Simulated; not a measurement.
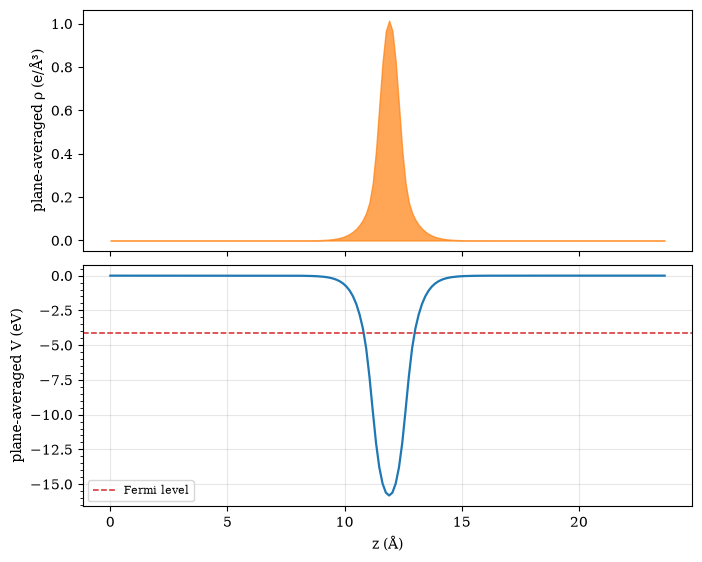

*TiAl. Plane average of the electrostatic potential energy of an electron and of the valence electron density across the slab.*

A structure generated by program, which may or may not match a known phase; the program warned that a starting moment wasn't kept; spin-polarised, but the moments vanished.

Theory: DFT PBE, scalar-relativistic, plane waves, PAW.

In a PAW calculation such maps are meaningful between the atoms, not at the nuclei.

**Read off the work function of this surface.**

The potential is flat in the vacuum, 4.2 eV above the Fermi level; this is the work function, the same on both faces.

**How thick is the slab, and how wide the vacuum?**

The outermost nuclei are 0.0 Å apart, in 1 atomic plane; the rest of the cell's height, 23.8 Å, is vacuum.

The PBE cell relaxation behind this (2 atoms in its input) took 5.1 min (wall time) on one thread of Arm Neoverse V1, with a peak memory of 0.88 GiB. The host was shared, and the program was a development build.
